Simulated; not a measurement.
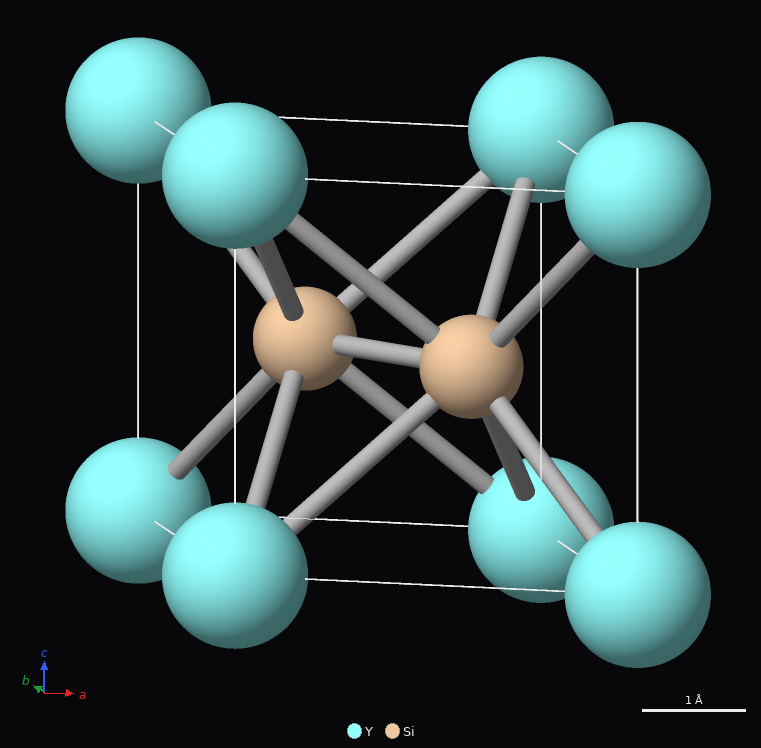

Ball-and-stick representation of a periodic structure, projected slightly off an axis. Thin lines show the conventional unit cell, with boundary atoms drawn in all their periodic places.

YSi2, AlB₂ type, space group P6/mmm (No. 191), a = 4.106 Å, b = 4.106 Å, c = 3.955 Å, α = 90.00°, β = 90.00°, γ = 120.00°. Provenance: a structure type known for this compound. Earlier steps of the study may have refined or changed the cell and positions. It was the input of a calculation with the program.

This one geometry was computed with an electronic-structure code (DFT, plane waves, PAW) at five levels of theory: PBEsol, r2SCAN, PBE, PBE with spin-orbit coupling and LDA.

Which level gives the highest pressure at this volume, and what does that say about its equilibrium volume?

Answer. Highest: PBE (0.0 GPa) and PBE with spin-orbit coupling (0.0 GPa), which points to the largest equilibrium volume. Lowest, with the smallest volume: LDA (-4.9 GPa). Levels within 0.5 GPa of each other can't be told apart.

How does the band gap change with the level of theory?

Answer. All levels give a metal.

Collect the results in a table.

Answer.
| level | cutoff (eV) | k-mesh of the run's cell | gap (eV) | pressure (GPa) |
| --- | --- | --- | --- | --- |
| PBEsol | 420 | 10×10×8 | metal | -2.8 |
| r2SCAN | 500 | 10×10×8 | metal | -0.6 |
| PBE | 420 | 10×10×8 | metal | 0.0 |
| PBE with spin-orbit coupling | 420 | 10×10×8 | metal | 0.0 |
| LDA | 420 | 10×10×8 | metal | -4.9 |

Gaps are taken on the k-mesh or band path of each run.

Wall-clock times with 3 atoms in the input: LDA single point, 2.2 s; PBEsol single point, 2.4 s; r2SCAN single point, 7 s; PBE single point with spin-orbit coupling, 14 s; PBE single point, 14 s. They ran on 2 threads of Arm Neoverse V1. Launch command: `dft run input.yaml --threads 2 --pin off --max-ram 2662MiB --backend cpu --events-out ev --progress --plain --runs-dir out`. Each time covers all that its run computed. The hosts were shared with other jobs. The program was a development build.
